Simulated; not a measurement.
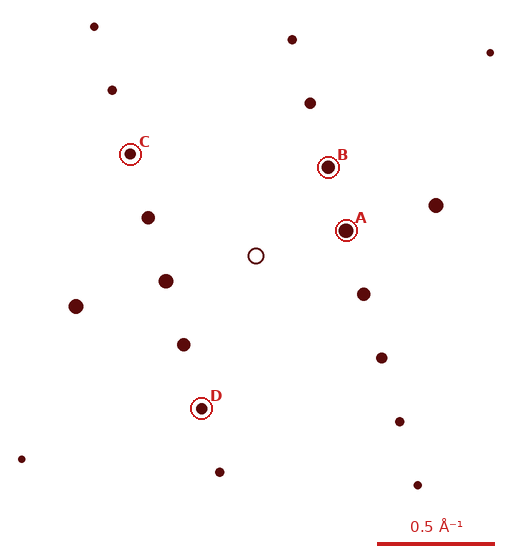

Kinematic zone-axis pattern, calculated for 300 keV electrons with B = 0.3 Å². The zone axis points towards the electron source and the pattern is seen from the source side.

The sample is Re, space group Pm-3n (No. 223), a = 4.965 Å. Structure: the end point of a relaxation with DFT, revPBE, plane waves (420 eV) with PAW, scalar-relativistic; the starting structure was generated, so it need not be a known form of this composition.

Spot A is indexed 0 0 -2 and spot B -1 1 -2.

> Give hkl for C, D.

C = −3A + 2B = -2 2 2 (d = 1.433 Å). D = A − 2B = 2 -2 2 (d = 1.433 Å).

> Give [uvw].

The cross product of A and B is parallel to [110]; every spot obeys hu + kv + lw = 0.

> What are the spacings of A and B and the angle between them?

d(A) = 2.483 Å, d(B) = 2.027 Å, and the angle is 35.3°.

Cost: the revPBE relaxation behind this (8 atoms in its input) needed 8.6 s (wall time) on 4 threads of Arm Neoverse V1, with a peak memory of 0.53 GiB. The host was shared with other jobs. The program was a development build.
